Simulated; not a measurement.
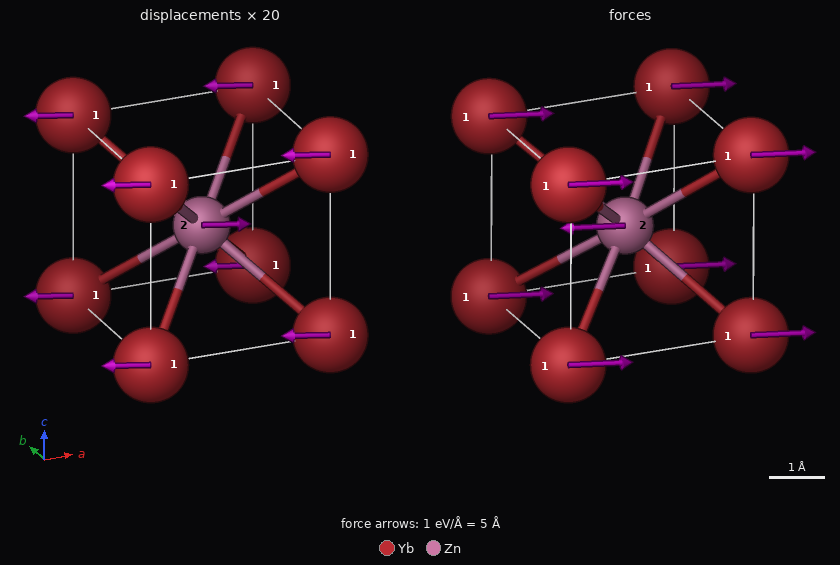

Left: crystalline YbZn (built on the CsCl type), with purple arrows for the displacements applied to it (without the part that the change of the cell carries along). Right: the displaced structure with the computed forces. Besides, the cell is strained by +1.8 % roughly along [2 −1 0], −0.1 % roughly along c, −0.9 % along [1 2 0] (volume +0.8 %). Style: ball-and-stick. Shown: the cell of the calculation, from a free direction.

Computed with DFT PBE, scalar-relativistic, plane waves, PAW. Settings: plane-wave cutoff 420 eV; k-point mesh 10 × 10 × 10; occupations gaussian; smearing width 0.05 eV; no spin polarisation.

Q: How do the forces relate to the distortion?

A: Atoms are displaced by 0.05 Å relative to the cell: Yb1 0.05 Å roughly along [−3 1 0], Zn2 0.05 Å roughly along [3 −1 0]. No relaxation follows. The energy rises by 8.2 meV per atom. The pressure goes from 0.0 to −0.2 GPa. The principal stresses (compression positive) are 0.7 GPa along [2 3 0], −1.2 GPa roughly along [3 −2 0], none along the third axis. The largest forces, 0.25 eV/Å, act on Yb1 and Zn2; on Zn2 it points roughly along −a. The forces point straight back along the displacements (cosine −1.00). Among the bonded contacts that change: Yb–Zn 3.107 → 3.046 to 3.206 Å. The space group (tolerance 0.01 Å) goes from Pm-3m (No. 221) to P1 (No. 1).

Limits of the set-up: 4f states are treated without a Hubbard U.

Timing: of two timed runs behind this (PBE single point; inputs of 2 atoms), the shorter needed 2 s of wall time and the longer 39 s, on 2 threads of Arm Neoverse V1. Launch command: `dft run input.yaml --threads 2 --pin off --max-ram 2662MiB --backend cpu --events-out ev --progress --plain --runs-dir out`. The hosts were shared with other jobs. The program was a development build.
